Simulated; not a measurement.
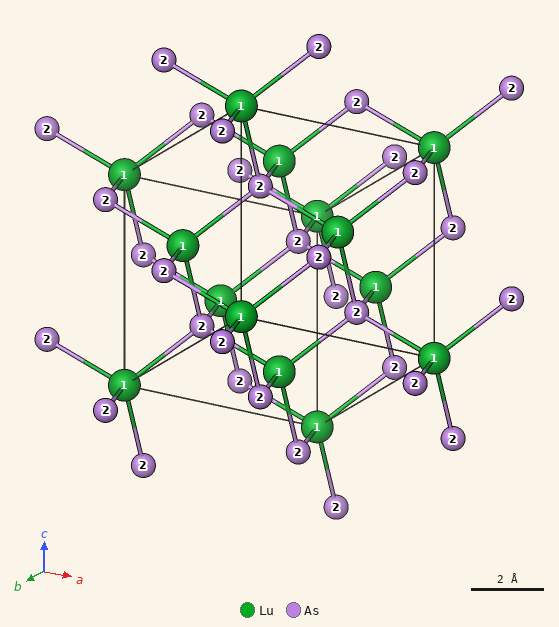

Reference structure: a crystal of LuAs (built on the zincblende type) at its r2SCAN-relaxed geometry. The picture is a ball-and-stick view of the conventional cell (4 times the calculation's cell), seen from a free direction. Lengths and directions refer to the drawn axes.

All numbers below come from an electronic-structure code, DFT, r2SCAN, plane waves, PAW. Set-up: plane-wave cutoff 500 eV; k-point mesh 8 × 8 × 8; occupations fixed; no spin polarisation.

Now this is done to it. All lengths are scaled by +0.5 % (volume +1.5 %). The atoms were relaxed with r2SCAN under that strain, and this is a single point on that geometry.

Question: What is the effect?

Answer: Energy change: +1.3 meV per atom. Pressure: 0.0 GPa before, −0.9 GPa after. All forces vanish by symmetry. Among the bonded contacts that change: As–Lu 2.733 → 2.746 Å. The space group stays F-43m (No. 216).

Run times: of two timed runs behind this (r2SCAN single point; inputs of 2 atoms), the shorter took 4.6 s of wall time and the longer 4.8 s, on 4 threads of Arm Neoverse V2. The hosts were shared, and the program was a development build.
